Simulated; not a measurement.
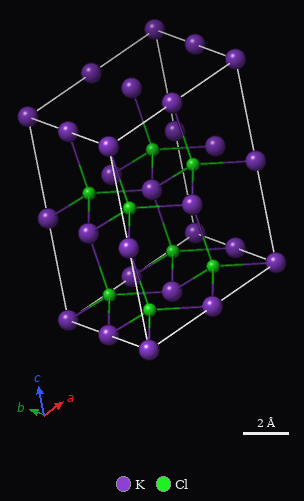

Starting frame of a dynamics run of a 16-atom cell of KCl (built on the zincblende type). A ball-and-stick model of the reduced simulation cell, seen slightly off an axis. Bonds to atoms that aren't drawn are left out. Lengths and directions refer to the drawn axes.

All numbers below come from DFT, r2SCAN, plane waves, PAW.

The input:
```yaml
crystal:
  lattice:
    - [0.0, 7.0145657209, 7.0145657209]
    - [7.0145657209, 0.0, 7.0145657209]
    - [7.0145657209, 7.0145657209, 0.0]
  atoms:
    - { symbol: K, position: [0.0, 0.0, 0.0] }
    - { symbol: Cl, position: [0.125, 0.125, 0.125] }
    - { symbol: K, position: [0.0, 0.0, 0.5] }
    - { symbol: Cl, position: [0.125, 0.125, 0.625] }
    - { symbol: K, position: [0.0, 0.5, 0.0] }
    - { symbol: Cl, position: [0.125, 0.625, 0.125] }
    - { symbol: K, position: [0.0, 0.5, 0.5] }
    - { symbol: Cl, position: [0.125, 0.625, 0.625] }
    - { symbol: K, position: [0.5, 0.0, 0.0] }
    - { symbol: Cl, position: [0.625, 0.125, 0.125] }
    - { symbol: K, position: [0.5, 0.0, 0.5] }
    - { symbol: Cl, position: [0.625, 0.125, 0.625] }
    - { symbol: K, position: [0.5, 0.5, 0.0] }
    - { symbol: Cl, position: [0.625, 0.625, 0.125] }
    - { symbol: K, position: [0.5, 0.5, 0.5] }
    - { symbol: Cl, position: [0.625, 0.625, 0.625] }
kpoints:
  mp_grid: { grid: [2, 2, 2] }
hamiltonian:
  xc: r2scan
scf:
  occupations: { method: fermi_dirac, width: 0.039 }
md:
  ensemble: nve
  temperature: 450
  timestep: 3.0
  n_steps: 20
  initial_velocities: maxwell_boltzmann
  seed: 721
```

Launched with:
```bash
dft run input.yaml --threads 4 --pin off --max-ram 3686MiB --backend cpu --events-out ev --progress --plain --runs-dir out
```

Question: Predict how the run goes.

Answer: The mean temperature in the second half is 231 K (standard deviation 39 K). The potential energy still changes at the end, so equilibrium isn't shown. The potential energy in the second half lies on average 26.5 meV per atom above the first frame. Root-mean-square distances from the starting positions over the second half, with the common drift of all atoms taken out: K 0.23 Å, Cl 0.18 Å. The run lasts only 60 fs, too short to tell vibration from diffusion.

Along the run:

```json
{"time (fs)": "0.0", "potential energy (meV/atom)": "0.0", "T (K)": "450"}
{"time (fs)": "6.0", "potential energy (meV/atom)": "0.9", "T (K)": "443"}
{"time (fs)": "12.0", "potential energy (meV/atom)": "3.4", "T (K)": "422"}
{"time (fs)": "18.0", "potential energy (meV/atom)": "7.2", "T (K)": "390"}
{"time (fs)": "24.0", "potential energy (meV/atom)": "12.0", "T (K)": "351"}
{"time (fs)": "30.0", "potential energy (meV/atom)": "17.2", "T (K)": "308"}
{"time (fs)": "36.0", "potential energy (meV/atom)": "22.2", "T (K)": "267"}
{"time (fs)": "42.0", "potential energy (meV/atom)": "26.4", "T (K)": "233"}
{"time (fs)": "48.0", "potential energy (meV/atom)": "29.4", "T (K)": "208"}
{"time (fs)": "54.0", "potential energy (meV/atom)": "31.1", "T (K)": "194"}
{"time (fs)": "60.0", "potential energy (meV/atom)": "31.5", "T (K)": "190"}
```

The paths of the atoms, magnified 2 times:

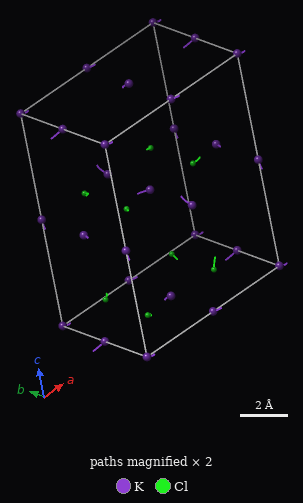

The run took 4.5 min on 4 threads of Intel(R) Xeon(R) Platinum 8375C CPU @ 2.90GHz (Ice Lake), with other jobs on the host, peak memory 3.1 GiB.
